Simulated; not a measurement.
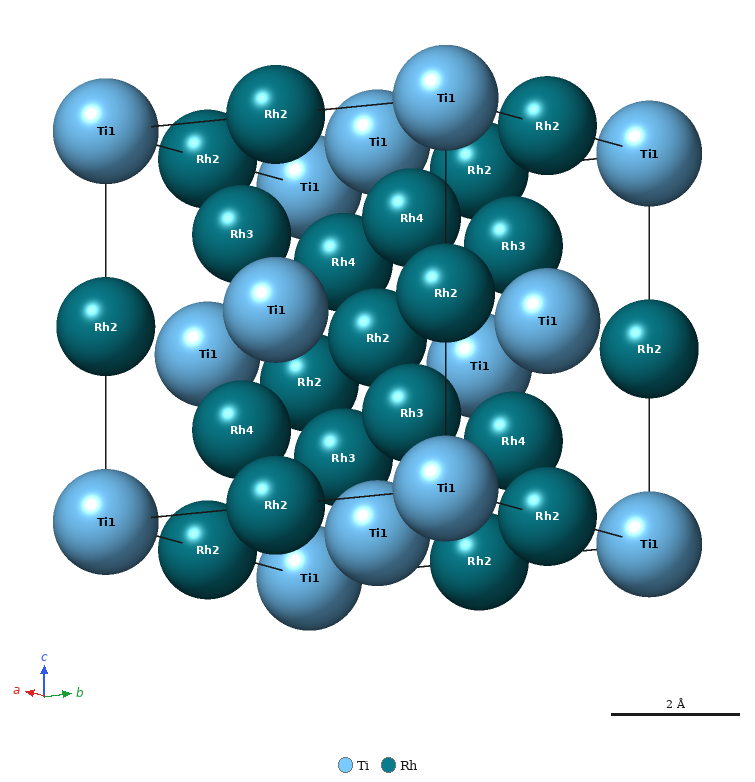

Figure 1. The input geometry (spheres-only view of the cell 4 times as large as that of the calculation, set on its symmetry axes, seen at an oblique angle; atoms are numbered from 1 in the order of the input).

## Run report: TiRh3, geometry relaxation (part 1 of 2)

System: TiRh3 (4 atoms in the cell).
Method: DFT PBE, scalar-relativistic, plane waves, PAW, no spin polarisation.

The structure was made by swapping elements on the sites of another compound; it need not be a known phase. It belongs to a series of runs on one base structure; here: BiF3 (D0_3) type (Fm-3m, No. 225). Figures and captions count atoms from 1; the log counts them from 0 in places.

**Input file**
```yaml
crystal:
  lattice:
    - [0.0, 3.105864665, 3.105864665]
    - [3.105864665, 0.0, 3.105864665]
    - [3.105864665, 3.105864665, 0.0]
  atoms:
    - { symbol: Ti, position: [0.0, 0.0, 0.0] }
    - { symbol: Rh, position: [0.5, 0.5, 0.5] }
    - { symbol: Rh, position: [0.25, 0.25, 0.25] }
    - { symbol: Rh, position: [0.75, 0.75, 0.75] }
basis:
  ecutwfc: 420
kpoints:
  mp_grid: { grid: [14, 14, 14] }
hamiltonian:
  xc: pbe
scf:
  occupations: { method: gaussian, width: 0.1 }
output:
  forces: true
  stress: true
  eigenvalues: true
  write_density: true
  write_potential: true
  elf: true
  volumetric_format: npy
relax:
  adjacent_minimum: "off"
  f_tol: 0.01
  max_steps: 80
  cell: { stress_tol: 0.05 }
```

Machine: 1 thread of Arm Neoverse V2, 112 GiB of memory available, shared host.

Launch command:
```bash
dft run input.yaml --threads 1 --pin off --max-ram 2560MiB --backend cpu --events-out ev --progress --plain --runs-dir out
```

**Log**
```
Engine: dft, aarch64-unknown-linux-gnu
Pseudopotentials: kind: paw
Pseudopotential: Ti, paw, valence charge 12, recommended cutoff 420 eV (normal), Ti.paw
Pseudopotential: Rh, paw, valence charge 17, recommended cutoff 420 eV (normal), Rh.paw
Functional definition: PBE
  parameter kappa = 0.804
  parameter beta = 0.06672455060314922
  exchange = pbe_x(kappa = kappa, mu = beta*pi^2/3)
  correlation = pbe_c(beta = beta)
Crystal: 4 atoms, lattice volume = 59.921 Å³
Basis set: ecut = 420 eV, 1211 PW (Γ), exchange–correlation on 60×60×60 points (8 copies of the dense FFT grid, shifted against one another)
Bands: 38, of which v1, the nominal top of the filled ones, is band 32 counted from 1 (31 counted from 0)
Symmetry: 48 space group operations
Space group: Fm-3m (ITA 225), of the structure as read, at distance tolerance 3.9e-5 Å
k-points: 104 of 2744
Non-local potential: Ti, projectors of the file, l = 0: 3, l = 1: 2, l = 2: 3, l = 3: 1
Non-local potential: Rh, projectors of the file, l = 0: 3, l = 1: 2, l = 2: 2, l = 3: 1
PAW form: soft (Blöchl's): semilocal exchange-correlation on the pseudo side does not see the compensation charge
PAW one-centre angular grid: Ti, 590 points (default); XC on 64 Gauss nodes
PAW one-centre angular grid: Rh, 590 points (default); XC on 64 Gauss nodes
Initial density: superposition of atomic densities (neutral atoms: chi_scale 0, normalization atom), corrected by the library's trained network
Initial wavefunctions: pseudopotential atomic-orbital guess
Functional: x = pbe(κ = 0.804, μ = 0.2195149727645171), c = pbe(β = 0.06672455060314922)
SCF iter   1: F=—  HF=-21709.404018 eV  |F-HF|=—  |Δ(HF+E_count)|=         —  Δρ=1.41e-2  dr2=1.23e-1  ethr=1.77e-3  ⟨swp⟩=4.3  Hψ=12006  notcnv=0
preconditioner: auto → Kerker (q_TF=auto, 2.751 Å⁻¹)  [metal: Δε(μ)=0.005 eV  Ē_g=4.202 eV  σ=0.100 eV  W_gap=0.03  n_scr=14 (ndim 8)  ℏωp=26.7 eV  f_vac=0.000  D(μ)=9.82/eV (n_scr^D=168)]
SCF iter   2: F=—  HF=-21709.400171 eV  |F-HF|=—  |Δ(HF+E_count)|=   3.85e-3  Δρ=7.23e-3  dr2=3.03e-2  ethr=1.95e-4  ⟨swp⟩=1.0  Hψ=4784  notcnv=0  defer=1
SCF iter   3: F=—  HF=-21709.398237 eV  |F-HF|=—  |Δ(HF+E_count)|=   1.93e-3  Δρ=5.63e-4  dr2=1.29e-4  ethr=4.80e-5  ⟨swp⟩=1.4  Hψ=3945  notcnv=0  defer=1
SCF iter   4: F=—  HF=-21709.398272 eV  |F-HF|=—  |Δ(HF+E_count)|=   3.53e-5  Δρ=1.51e-4  dr2=7.94e-6  ethr=2.05e-7  ⟨swp⟩=2.1  Hψ=5438  notcnv=0  defer=1
SCF iter   5: F=—  HF=-21709.398269 eV  |F-HF|=—  |Δ(HF+E_count)|=   2.95e-6  Δρ=4.88e-5  dr2=9.07e-7  ethr=1.26e-8  ⟨swp⟩=2.2  Hψ=6806  notcnv=0  defer=1
SCF iter   6: F=-21709.398270 eV  HF=-21709.398270 eV  |F-HF|=2.11e-9  |Δ(HF+E_count)|=   2.19e-7  Δρ=7.07e-6  dr2=1.83e-8  ethr=1.59e-10  ⟨swp⟩=9.3  Hψ=25816  notcnv=0
SCF 1 converged in 6 iterations: F = -21709.398270 eV  dr2 = 1.83e-8
  greatest PAW one-centre occupation: 1.000 electrons in one spin orbital (limit 2), on the Rh atom at site 3 (counted from 0), in its partial waves of l = 0
relax step   1: F+E_penalty+E_count = -21709.39826963 eV  Δ(F+E_penalty+E_count) = +0.000e0 eV  max|allowed force component| = 3.238e-17 eV/Å  Δτ_max = 0.0000 Å  P = -3.722 GPa  Ω = 59.921 Å³  (6 SCF iters, dr2 threshold 1.00e-7 eV, accepted)
Crystal: 4 atoms, lattice volume = 57.710 Å³
Basis set: ecut = 420 eV, 1139 PW (Γ), exchange–correlation on 60×60×60 points (8 copies of the dense FFT grid, shifted against one another)
Initial density: handed on by an earlier stage of this run
Initial wavefunctions: those handed on with the density
iter 1 solved again at ethr=4.14e-4 eV; its pass at ethr=3.10e-3 eV (dr2=2.61e-1 eV) is discarded
SCF iter   1: F=—  HF=-21709.416285 eV  |F-HF|=—  |Δ(HF+E_count)|=         —  Δρ=1.56e-2  dr2=2.56e-1  ethr=4.14e-4  ⟨swp⟩=1.0  Hψ=16281  notcnv=0
preconditioner: auto → Kerker (q_TF=auto, 2.768 Å⁻¹)  [metal: Δε(μ)=0.005 eV  Ē_g=4.297 eV  σ=0.100 eV  W_gap=0.03  n_scr=14 (ndim 8)  ℏωp=27.2 eV  f_vac=0.000  D(μ)=10.37/eV (n_scr^D=168)]
SCF iter   2: F=—  HF=-21709.403232 eV  |F-HF|=—  |Δ(HF+E_count)|=   1.31e-2  Δρ=8.03e-3  dr2=7.29e-2  ethr=4.06e-4  ⟨swp⟩=1.0  Hψ=3952  notcnv=0
SCF iter   3: F=—  HF=-21709.398205 eV  |F-HF|=—  |Δ(HF+E_count)|=   5.03e-3  Δρ=1.19e-3  dr2=1.68e-3  ethr=1.16e-4  ⟨swp⟩=1.1  Hψ=3966  notcnv=0
SCF iter   4: F=—  HF=-21709.398088 eV  |F-HF|=—  |Δ(HF+E_count)|=   1.17e-4  Δρ=1.73e-4  dr2=9.60e-6  ethr=2.67e-6  ⟨swp⟩=1.7  Hψ=4296  notcnv=0
SCF iter   5: F=—  HF=-21709.398100 eV  |F-HF|=—  |Δ(HF+E_count)|=   1.11e-5  Δρ=4.92e-5  dr2=1.89e-6  ethr=1.52e-8  ⟨swp⟩=2.1  Hψ=7048  notcnv=0
SCF iter   6: F=-21709.398099 eV  HF=-21709.398099 eV  |F-HF|=2.13e-8  |Δ(HF+E_count)|=   6.73e-8  Δρ=1.00e-5  dr2=4.27e-8  ethr=6.35e-10  ⟨swp⟩=8.7  Hψ=24368  notcnv=0
SCF 2 converged in 6 iterations: F = -21709.398099 eV  dr2 = 4.27e-8
relax step   2: F+E_penalty+E_count = -21709.39809947 eV  Δ(F+E_penalty+E_count) = +1.702e-4 eV  max|allowed force component| = 2.035e-16 eV/Å  Δτ_max = 0.0000 Å  P = +4.191 GPa  Ω = 57.710 Å³  energy of the carried Pulay correction = +1.082e-3 eV  (6 SCF iters, dr2 threshold 4.00e-7 eV, rejected (line search))
Crystal: 4 atoms, lattice volume = 58.860 Å³
iter 1 solved again at ethr=9.83e-5 eV; its pass at ethr=3.10e-3 eV (dr2=6.20e-2 eV) is discarded
SCF iter   1: F=—  HF=-21709.416856 eV  |F-HF|=—  |Δ(HF+E_count)|=         —  Δρ=7.74e-3  dr2=6.48e-2  ethr=9.83e-5  ⟨swp⟩=1.0  Hψ=16190  notcnv=0
preconditioner: auto → Kerker (q_TF=auto, 2.759 Å⁻¹)  [metal: Δε(μ)=0.001 eV  Ē_g=4.277 eV  σ=0.100 eV  W_gap=0.01  n_scr=14 (ndim 8)  ℏωp=26.9 eV  f_vac=0.000  D(μ)=9.61/eV (n_scr^D=168)]
SCF iter   2: F=—  HF=-21709.413076 eV  |F-HF|=—  |Δ(HF+E_count)|=   3.78e-3  Δρ=3.87e-3  dr2=1.76e-2  ethr=9.83e-5  ⟨swp⟩=1.0  Hψ=3954  notcnv=0
SCF iter   3: F=—  HF=-21709.411779 eV  |F-HF|=—  |Δ(HF+E_count)|=   1.30e-3  Δρ=4.15e-4  dr2=1.51e-4  ethr=2.79e-5  ⟨swp⟩=1.2  Hψ=3971  notcnv=0
SCF iter   4: F=—  HF=-21709.411774 eV  |F-HF|=—  |Δ(HF+E_count)|=   4.81e-6  Δρ=7.81e-5  dr2=4.09e-6  ethr=2.39e-7  ⟨swp⟩=2.0  Hψ=5200  notcnv=0
SCF iter   5: F=—  HF=-21709.411778 eV  |F-HF|=—  |Δ(HF+E_count)|=   3.59e-6  Δρ=2.47e-5  dr2=3.83e-7  ethr=6.49e-9  ⟨swp⟩=2.5  Hψ=6474  notcnv=0
SCF iter   6: F=—  HF=-21709.411778 eV  |F-HF|=—  |Δ(HF+E_count)|=   1.72e-8  Δρ=5.45e-6  dr2=1.26e-8  ethr=6.08e-10  ⟨swp⟩=2.3  Hψ=5905  notcnv=0
SCF iter   7: F=—  HF=-21709.411778 eV  |F-HF|=—  |Δ(HF+E_count)|=  5.09e-11  Δρ=9.37e-7  dr2=3.79e-10  ethr=1.99e-11  ⟨swp⟩=2.4  Hψ=6602  notcnv=0
SCF iter   8: F=-21709.411778 eV  HF=-21709.411778 eV  |F-HF|=2.18e-11  |Δ(HF+E_count)|=  4.37e-11  Δρ=2.26e-7  dr2=2.37e-11  ethr=1.00e-12  ⟨swp⟩=5.5  Hψ=16566  notcnv=0
SCF 3 converged in 8 iterations: F = -21709.411778 eV  dr2 = 2.37e-11
relax step   3: F+E_penalty+E_count = -21709.41177800 eV  Δ(F+E_penalty+E_count) = -1.351e-2 eV  max|allowed force component| = 2.729e-16 eV/Å  Δτ_max = 0.0000 Å  P = -0.140 GPa  Ω = 58.860 Å³  energy of the carried Pulay correction = +5.143e-4 eV  (8 SCF iters, accepted)
Crystal: 4 atoms, lattice volume = 58.819 Å³
iter 1 solved again at ethr=1.34e-7 eV; its pass at ethr=3.10e-3 eV (dr2=8.45e-5 eV) is discarded
SCF iter   1: F=—  HF=-21709.411822 eV  |F-HF|=—  |Δ(HF+E_count)|=         —  Δρ=2.76e-4  dr2=8.23e-5  ethr=1.34e-7  ⟨swp⟩=1.0  Hψ=12179  notcnv=0
preconditioner: auto → Kerker (q_TF=auto, 2.760 Å⁻¹)  [metal: Δε(μ)=0.002 eV  Ē_g=4.248 eV  σ=0.100 eV  W_gap=0.01  n_scr=14 (ndim 8)  ℏωp=27.0 eV  f_vac=0.000  D(μ)=9.88/eV (n_scr^D=168)]
SCF iter   2: F=—  HF=-21709.411822 eV  |F-HF|=—  |Δ(HF+E_count)|=   6.41e-7  Δρ=1.39e-4  dr2=2.27e-5  ethr=1.31e-7  ⟨swp⟩=1.0  Hψ=3952  notcnv=0
SCF iter   3: F=—  HF=-21709.411815 eV  |F-HF|=—  |Δ(HF+E_count)|=   6.65e-6  Δρ=1.63e-5  dr2=2.69e-7  ethr=3.60e-8  ⟨swp⟩=1.1  Hψ=3967  notcnv=0
iter 4 did not close the SCF: its close was put off for the readings that it lacked (scf_convergence_deferred on its scf_iter line)
SCF iter   4: F=-21709.411815 eV  HF=-21709.411815 eV  |F-HF|=7.06e-10  |Δ(HF+E_count)|=   1.61e-8  Δρ=2.76e-6  dr2=3.46e-9  ethr=4.27e-10  ⟨swp⟩=2.3  Hψ=5193  notcnv=0
iter 5 did not close the SCF: its close was put off for the readings that it lacked (scf_convergence_deferred on its scf_iter line)
SCF iter   5: F=-21709.411815 eV  HF=-21709.411815 eV  |F-HF|=2.76e-10  |Δ(HF+E_count)|=  9.39e-10  Δρ=6.62e-7  dr2=4.12e-10  ethr=5.49e-12  ⟨swp⟩=2.0  Hψ=5409  notcnv=0
SCF iter   6: F=-21709.411815 eV  HF=-21709.411815 eV  |F-HF|=0.00e0  |Δ(HF+E_count)|=    0.00e0  Δρ=1.29e-7  dr2=6.21e-12  ethr=1.00e-12  ⟨swp⟩=4.0  Hψ=16745  notcnv=0
SCF 4 converged in 6 iterations: F = -21709.411815 eV  dr2 = 6.21e-12
relax step   4: F+E_penalty+E_count = -21709.41181514 eV  Δ(F+E_penalty+E_count) = -3.715e-5 eV  max|allowed force component| = 3.123e-16 eV/Å  Δτ_max = 0.0000 Å  P = +0.005 GPa  Ω = 58.819 Å³  energy of the carried Pulay correction = +5.342e-4 eV  (6 SCF iters, accepted)
Initial wavefunctions: pseudopotential atomic-orbital guess (no wavefunctions were taken with the density)
iter 1 solved again at ethr=4.97e-8 eV; its pass at ethr=3.10e-3 eV (dr2=3.13e-5 eV) is discarded
SCF iter   1: F=—  HF=-21709.411265 eV  |F-HF|=—  |Δ(HF+E_count)|=         —  Δρ=4.91e-5  dr2=2.46e-7  ethr=4.97e-8  ⟨swp⟩=3.0  Hψ=22413  notcnv=0
preconditioner: auto → Kerker (q_TF=auto, 2.760 Å⁻¹)  [metal: Δε(μ)=0.002 eV  Ē_g=4.249 eV  σ=0.100 eV  W_gap=0.01  n_scr=14 (ndim 8)  ℏωp=27.0 eV  f_vac=0.000  D(μ)=9.87/eV (n_scr^D=168)]
SCF iter   2: F=—  HF=-21709.411267 eV  |F-HF|=—  |Δ(HF+E_count)|=   1.32e-6  Δρ=2.52e-5  dr2=5.66e-8  ethr=3.91e-10  ⟨swp⟩=2.8  Hψ=7787  notcnv=0
SCF iter   3: F=—  HF=-21709.411267 eV  |F-HF|=—  |Δ(HF+E_count)|=   3.13e-8  Δρ=3.26e-6  dr2=1.33e-9  ethr=8.98e-11  ⟨swp⟩=2.0  Hψ=7183  notcnv=0
iter 4 did not close the SCF: its close was put off for the readings that it lacked (scf_convergence_deferred on its scf_iter line)
SCF iter   4: F=-21709.411267 eV  HF=-21709.411267 eV  |F-HF|=2.18e-11  |Δ(HF+E_count)|=   1.34e-9  Δρ=3.30e-7  dr2=1.98e-11  ethr=2.11e-12  ⟨swp⟩=2.0  Hψ=6953  notcnv=0
iter 5 did not close the SCF: its close was put off for the readings that it lacked (scf_convergence_deferred on its scf_iter line)
SCF iter   5: F=-21709.411267 eV  HF=-21709.411267 eV  |F-HF|=3.64e-12  |Δ(HF+E_count)|=  1.82e-11  Δρ=1.03e-7  dr2=5.44e-12  ethr=1.00e-12  ⟨swp⟩=1.0  Hψ=3952  notcnv=0
iter 6 did not close the SCF: its close was put off for the readings that it lacked (scf_convergence_deferred on its scf_iter line)
SCF iter   6: F=-21709.411267 eV  HF=-21709.411267 eV  |F-HF|=0.00e0  |Δ(HF+E_count)|=  3.64e-12  Δρ=1.57e-8  dr2=7.74e-14  ethr=1.00e-12  ⟨swp⟩=1.0  Hψ=3952  notcnv=0
iter 7 did not close the SCF: its close was put off for the readings that it lacked (scf_convergence_deferred on its scf_iter line)
SCF iter   7: F=-21709.411267 eV  HF=-21709.411267 eV  |F-HF|=3.64e-12  |Δ(HF+E_count)|=    0.00e0  Δρ=5.47e-9  dr2=1.90e-14  ethr=1.00e-12  ⟨swp⟩=1.0  Hψ=3952  notcnv=0
SCF iter   8: F=-21709.411267 eV  HF=-21709.411267 eV  |F-HF|=0.00e0  |Δ(HF+E_count)|=    0.00e0  Δρ=1.24e-9  dr2=4.67e-16  ethr=1.00e-12  ⟨swp⟩=2.1  Hψ=11622  notcnv=0
SCF 5 converged in 8 iterations: F = -21709.411267 eV  dr2 = 4.67e-16
relax step   5: F+E_penalty+E_count = -21709.41126657 eV  Δ(F+E_penalty+E_count) = +5.486e-4 eV  max|allowed force component| = 2.776e-16 eV/Å  Δτ_max = 0.0000 Å  P = +0.013 GPa  Ω = 58.819 Å³  stress off target by 1.26e-2 GPa  SCF on the basis re-selected at this cell (its energy is not comparable with the rows above)  (8 SCF iters)
```

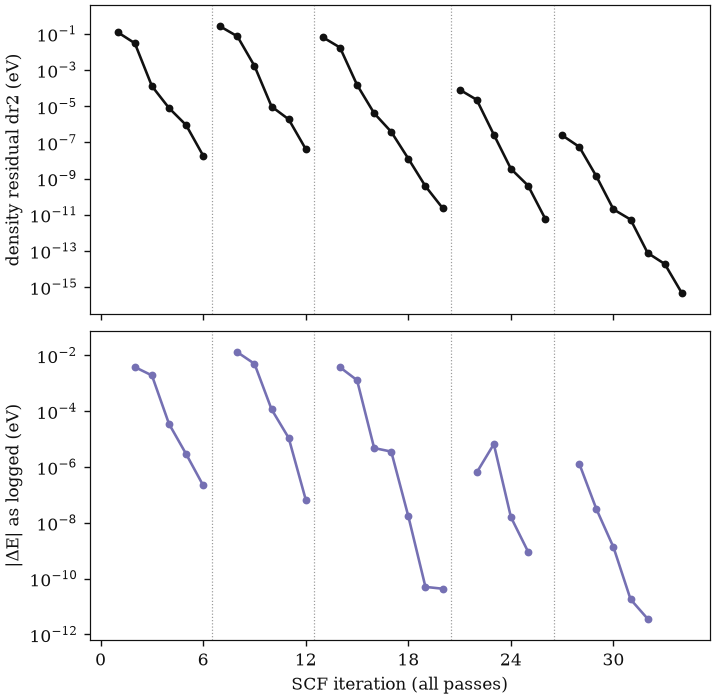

Figure 2. Convergence of the self-consistent field: density residual dr2 and size of the energy change against the SCF iteration. The dotted lines part the SCF passes of the relaxation: geometry steps, rejected trials and re-solves on a re-selected basis. The 5 passes take 6 to 8 iterations each, 34 in all.

Run time: the PBE cell relaxation behind this (4 atoms in its input) took 55 s on one thread of Arm Neoverse V2. The machine was shared, and the program was a development build.
